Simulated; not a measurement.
System: SiC, space group Fm-3m (No. 225), 2 atoms in the cell, a structure borrowed from another compound.

```xyz
2
Lattice="0.0000 2.1699 2.1699 2.1699 0.0000 2.1699 2.1699 2.1699 0.0000" Properties=species:S:1:pos:R:3 pbc="T T T"
Si    0.0000    0.0000    0.0000
C     2.1699    2.1699    2.1699
```

DFT with r2SCAN, PAW plane waves, no spin polarisation, 13×13×13 k mesh, 500 eV cutoff.

Predict the main features of the band structure. The path is Γ–X–U–K–Γ–L–W–X.

A metal: 4 bands cross the Fermi level along this path. Bands cross the Fermi level on Γ–X, X–U, K–Γ, Γ–L and W–X, and not on U–K and L–W. At K the nearest levels lie 2.81 eV below and 0.79 eV above the Fermi level.

The structure was built from a prototype or by substitution, so it need not be a known phase. The cell is at −35 GPa in this functional.

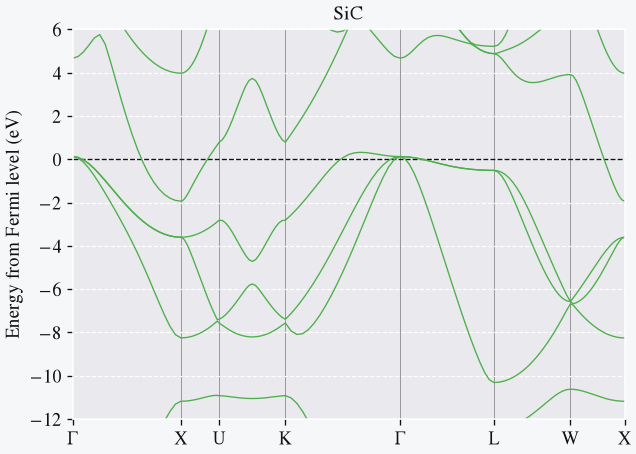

Band structure. Energies are counted from the Fermi level. The path runs straight from each named point to the next.

The run behind this (2 atoms in its input) took 20 s on one thread of Intel Xeon Platinum 8488C (Sapphire Rapids), with a peak memory of 0.42 GiB. The host was shared, and the program was a development build.
